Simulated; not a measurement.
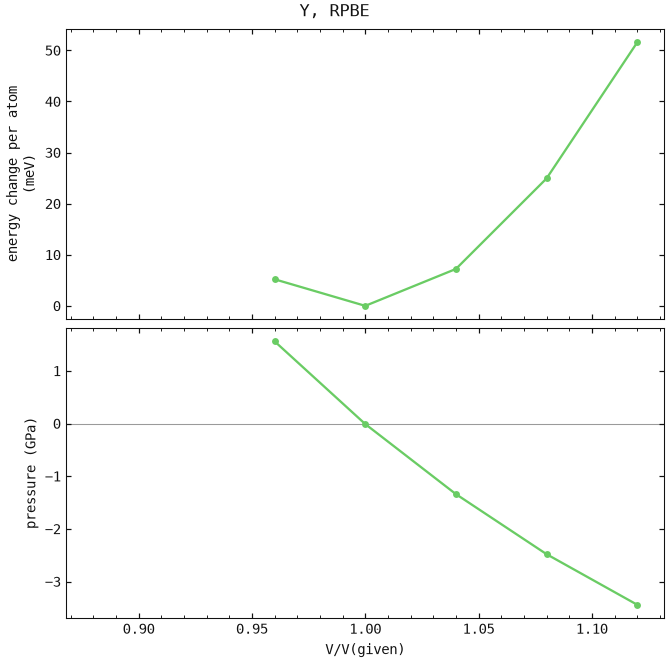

The picture above shows the energy change per atom and pressure against V/V(given) for Y, space group Im-3m (No. 229).

Cell as given: a = 3.550 Å, b = 3.550 Å, c = 3.550 Å, α = 109.47°, β = 109.47°, γ = 109.47°; 1 atom.

Calculation: plane-wave DFT, scalar-relativistic PAW made under PBE with cores redone for the functional, no dispersion; the given relaxed cell is scaled uniformly, energy at zero smearing counts from the unscaled cell, pressure at the given Fermi-Dirac smearing is positive in compression. Level: RPBE, no spin polarisation.

```csv
setting,value
wave cutoff,420 eV
smearing width,0.1 eV
k mesh,12×12×12
```

V(given) is 34.45 Å³/atom.

The points at V/V(given) 0.88 and 0.92 are left out of the plot. What values does the calculation give there?

| V/V(given) | energy change per atom (meV) | pressure (GPa) |
| --- | --- | --- |
| 0.88 | 62.32 | 5.59 |
| 0.92 | 25.08 | 3.41 |

Run times: 7 timed runs behind this (RPBE equation of state) took 1.1 to 1.9 s of wall time each (median 1.5 s), on 2 threads (processor not recorded). The program was a development build.
